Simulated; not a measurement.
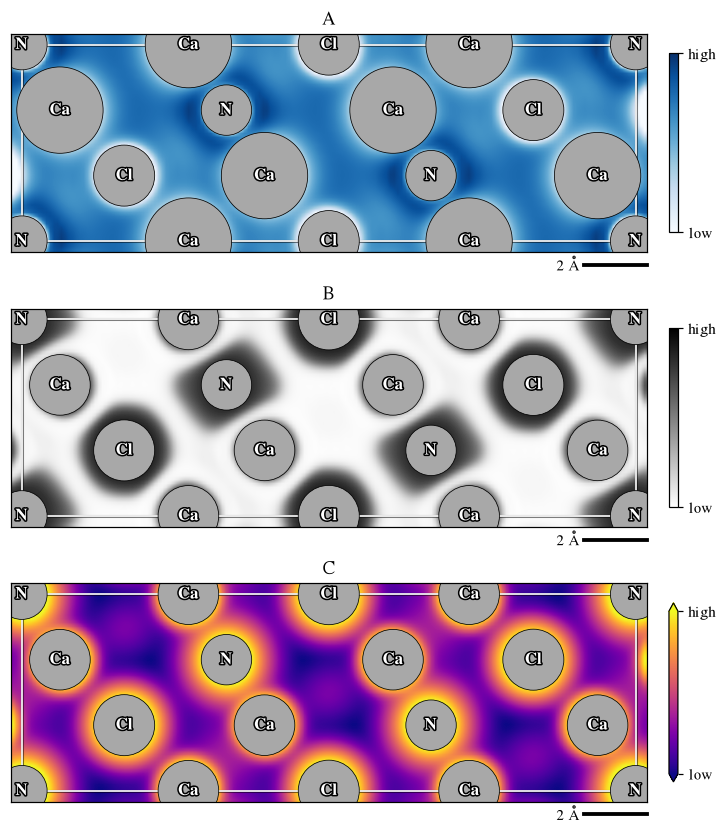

Ca2NCl: 3 fields on the (110) plane of the conventional cell, with unlabelled colour scales. Grey discs cover the atomic cores.

Space group R-3m; built by placing these elements on a known structure type.

Theory: DFT, PAW plane waves, r2SCAN.

```yaml
crystal:
  lattice:
    - [3.64685, 0.00000, 0.00000]
    - [-1.82343, 3.15827, 0.00000]
    - [0.00000, 0.00000, 19.73113]
  atoms:
    - { symbol: N, position: [0.33333, 0.66667, 0.16667] }
    - { symbol: N, position: [0.00000, 0.00000, 0.50000] }
    - { symbol: N, position: [0.66667, 0.33333, 0.83333] }
    - { symbol: Cl, position: [0.00000, 0.00000, 0.00000] }
    - { symbol: Cl, position: [0.66667, 0.33333, 0.33333] }
    - { symbol: Cl, position: [0.33333, 0.66667, 0.66667] }
    - { symbol: Ca, position: [0.00000, 0.00000, 0.22867] }
    - { symbol: Ca, position: [0.66667, 0.33333, 0.56200] }
    - { symbol: Ca, position: [0.33333, 0.66667, 0.89533] }
    - { symbol: Ca, position: [0.66667, 0.33333, 0.10467] }
    - { symbol: Ca, position: [0.33333, 0.66667, 0.43800] }
    - { symbol: Ca, position: [0.00000, 0.00000, 0.77133] }
```

> Which field does each panel show? The fields are: electron localisation function, electrostatic potential energy of an electron and valence pseudo-density.

Panel A: electrostatic potential energy of an electron (low next to the atoms, rising into the space between them). Panel B: electron localisation function. Panel C: valence pseudo-density. From the grid: Ca–N (2.44 Å): the density is about 0.28 e/Å³ at the midpoint; the ELF peaks at about 0.85 in the valence shell of N, 0.7 Å from its nucleus, and is about 0.15 at the midpoint: an ionic contact with no shared pair. Ca–Cl (2.95 Å): ρ at the midpoint is about 0.13 e/Å³; the ELF peaks at about 0.85 in the valence shell of Cl, 0.8 Å from its nucleus, and drops to about 0.05 between the two atoms (an ionic contact with no shared pair).

Cost: the run behind this (4 atoms in its input) took 95 s of wall time on 2 threads (processor not recorded). Command: `dft run input.yaml --threads 2 --pin off --max-ram 2560MiB --backend cpu --events-out ev --progress --plain --runs-dir out`. The program was a development build.
